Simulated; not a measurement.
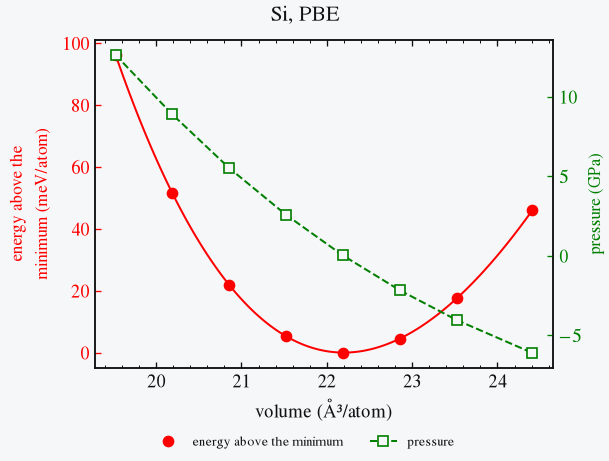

The figure shows the energy above the minimum and pressure against volume for Si, space group P6_122 (No. 178).

Cell as given: a = 5.477 Å, b = 5.477 Å, c = 5.125 Å, α = 90.00°, β = 90.00°, γ = 120.00°; 6 atoms.

How it was computed, with an electronic-structure code: third-order Birch-Murnaghan fit to density functional energies at scaled volumes of the given relaxed cell, shape and atoms relaxed at each volume (as far as symmetry leaves them free); energies count from the fitted minimum; plane waves with PAW datasets, Γ-centred k mesh. Level: PBE, no spin polarisation.

- wave cutoff: 420 eV
- k mesh: 6×6×6
- occupations: Gaussian
- smearing width: 0.02 eV

How stiff is the solid, and where is its volume at rest?

Answer. A third-order Birch–Murnaghan fit gives V0 = 22.20 Å³/atom, B0 = 78 GPa and B′ = 3.8.

Read off the course of the pressure.

Answer. It falls from 12.62 GPa at volume 19.526 Å³/atom to −6.11 GPa at 24.407 Å³/atom, and changes sign near 22.19 Å³/atom.

Wall times with 6 atoms in the input, where recorded: PBE cell relaxation, 16 s; PBE fixed-volume relaxation (7 runs), 19 to 24 s each. They ran on one thread of Arm Neoverse V2. Each time covers all that its run computed. The hosts were shared with other jobs. The program was a development build.
